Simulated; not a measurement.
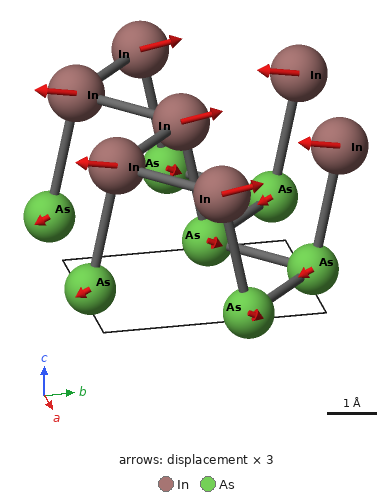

This is a relaxation of a free-standing layer of InAs (a generated structure, set up in Pma2) (coarse preliminary run). The starting structure is drawn; red arrows show the displacements (the part carried along by the change of the cell is left out), 3 times their true length.

A ball-and-stick model of the cell of the calculation, outlined in the plane, without the vacuum, seen from a free direction.

All numbers below come from an electronic-structure code, DFT PBE, scalar-relativistic, plane waves, PAW. Settings: plane-wave cutoff 420 eV; k-point mesh 4 × 4 × 1; occupations gaussian; smearing width 0.1 eV; no spin polarisation; cell and atoms relaxed; force threshold 0.04 eV/Å; at most 70 steps.

What happened in the run?

Answer. After 3 accepted moves (4 points after the start) the energy has fallen by 0.972 eV per cell of the calculation. The largest force component goes from 2.8 to 0.037 eV/Å. The SCF was repeated once at an unchanged geometry on a basis and grid sized afresh for the cell, which shifted the energy by 0.2 meV per cell of the calculation at most. The largest moves relative to the cell and the layer's centre, 0.30 Å, are those of In atoms. Largest moves by element: In 0.30 Å, As 0.12 Å. In the plane the drawn cell goes a 3.812 → 3.764 Å (−1.3 %), b 4.668 → 4.770 Å (+2.2 %). Among the contacts that change: In–In 2.604 → 3.051 Å, In–In 3.466 → 3.026 Å, As–As 2.604 → 2.470 Å, As–In 2.754 → 2.827 Å. Bond angles that change, for instance: In–In–In 94.1° → 76.2°, As–As–As 94.1° → 99.2°, In–As–As 98.0° → 95.1°. The program noted that it reset the height of the cell.

Limits of the set-up: the k-point mesh is coarse for a cell with partly filled bands.

Run time: the PBE cell relaxation behind this (4 atoms in its input) took 2.4 min (wall time) on one thread of Intel Xeon at 2.5 GHz (Skylake/Cascade Lake), with a peak memory of 0.63 GiB. Command: `dft run input.yaml --threads 1 --pin off --max-ram 2560MiB --backend cpu --events-out ev --progress --plain --runs-dir out`. The host was shared with other jobs. The program was a development build.
